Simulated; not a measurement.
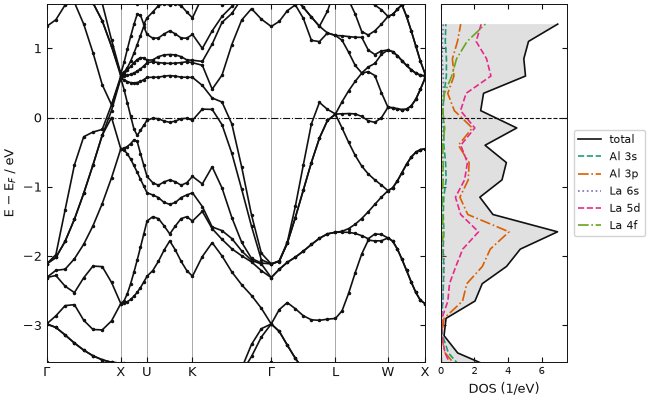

Band structure and density of states. Energies are counted from the Fermi level. The path runs straight from each named point to the next. The partial curves are projected on Löwdin-orthogonalised atomic shells.

### What lattice type does the k path imply?

A face-centred cubic lattice: the path Γ–X–U–K–Γ–L–W–X runs through the special points of its Brillouin zone.

System: LaAl₂, space group Fd-3m, 6 atoms in the cell.

```xyz
6
Lattice="0.0000 4.1881 4.1881 4.1881 0.0000 4.1881 4.1881 4.1881 0.0000" Properties=species:S:1:pos:R:3 pbc="T T T"
La    1.0470    1.0470    1.0470
La    7.3291    7.3291    7.3291
Al    4.1881    4.1881    4.1881
Al    4.1881    2.0940    2.0940
Al    2.0940    2.0940    4.1881
Al    2.0940    4.1881    2.0940
```

DFT with r2SCAN, PAW plane waves, no spin polarisation, 7×7×7 k mesh, 500 eV cutoff.

### Metal, semiconductor or insulator?

A metal: bands cross the Fermi level along this path.

### Where is the tallest peak in the window, and which states make it?

The tallest peak in the window is at −1.7 eV; by projected weight it is Al 3p (60 %) and La 5d (30 %).

### What carries the states at the Fermi level?

By projected weight, the states within 0.3 eV of the Fermi level are La 5d (45 %) and Al 3p (40 %).

### What is the density of states at the Fermi level?

The density of states at the Fermi level is about 3.4 per eV and cell (mean within 0.25 eV), or 0.57 per atom.

The structure was built from a prototype or by substitution, so it need not be a known phase. The cell is at −5 GPa in this functional.

The run behind this (6 atoms in its input) took 40 s on one thread (processor not recorded). The program was a development build.
